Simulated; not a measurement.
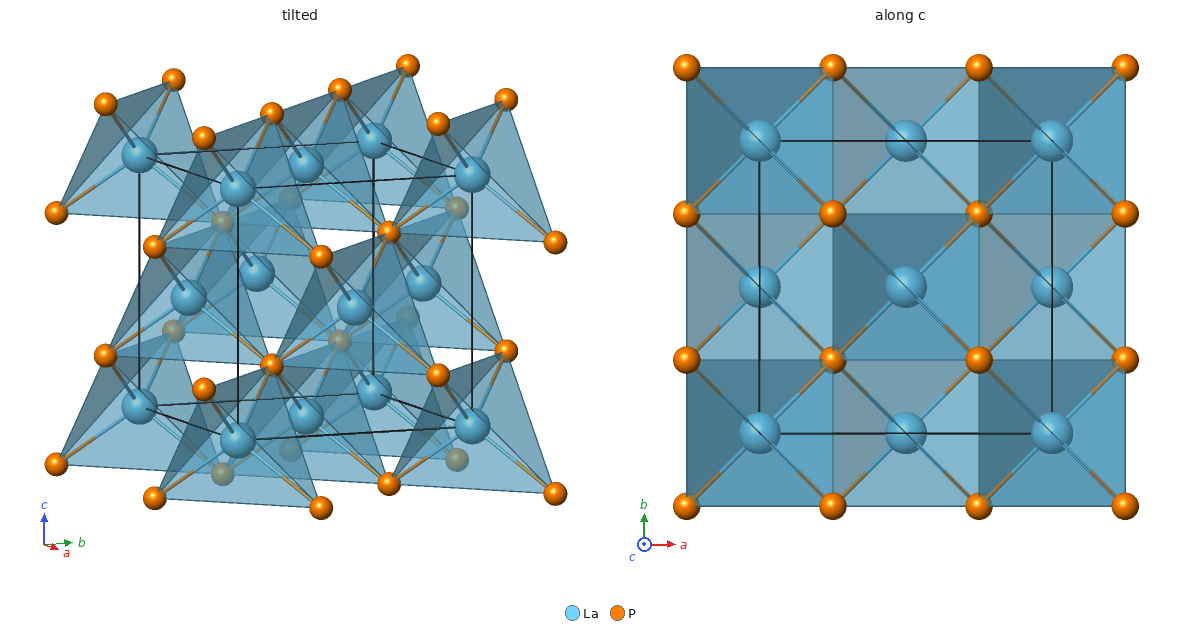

The image is a polyhedral drawing of a crystal, viewed slightly off an axis and along the c axis. The conventional unit cell is drawn as a box. A few atoms beyond the faces are included.

LaP, zinc blende (sphalerite type), space group F-43m (No. 216), a = 6.852 Å, b = 6.852 Å, c = 6.852 Å, α = 90.00°, β = 90.00°, γ = 90.00°. Provenance: a structure type filled with these elements by a generator (whether the compound takes this form wasn't checked). The cell was then strained or its atoms displaced on purpose. It was run through an electronic-structure code as a DFT input.

This one geometry was computed with an electronic-structure code (DFT, plane waves, PAW) at three levels of theory: PBE, HSE06 and r2SCAN. It was relaxed with r2SCAN and then strained.

How does the band gap change with the level of theory?

PBE: a gap of 1.58 eV, direct; r2SCAN: a gap of 1.79 eV, direct; HSE06: a gap of 2.17 eV, direct.

Collect the results in a table.

| level | cutoff (eV) | k-mesh of the run's cell | gap (eV) | pressure (GPa) |
| --- | --- | --- | --- | --- |
| PBE | 420 | 6×6×6 | 1.58 | -3.9 |
| HSE06 | 420 | 4×4×4 | 2.17 | -4.2 |
| r2SCAN | 500 | 6×6×6 | 1.79 | -4.0 |

Gaps are taken on the k-mesh or band path of each run.

Wall times with 2 atoms in the input: PBE single point, 1.8 s; r2SCAN single point, 3.8 s; HSE06 single point, 45 s. They ran on 4 threads (processor not recorded). Launch command: `dft run input.yaml --threads 4 --pin off --max-ram 3686MiB --backend cpu --events-out ev --progress --plain --runs-dir out`. The times give a sense of scale, and aren't a controlled comparison. The program was a development build.
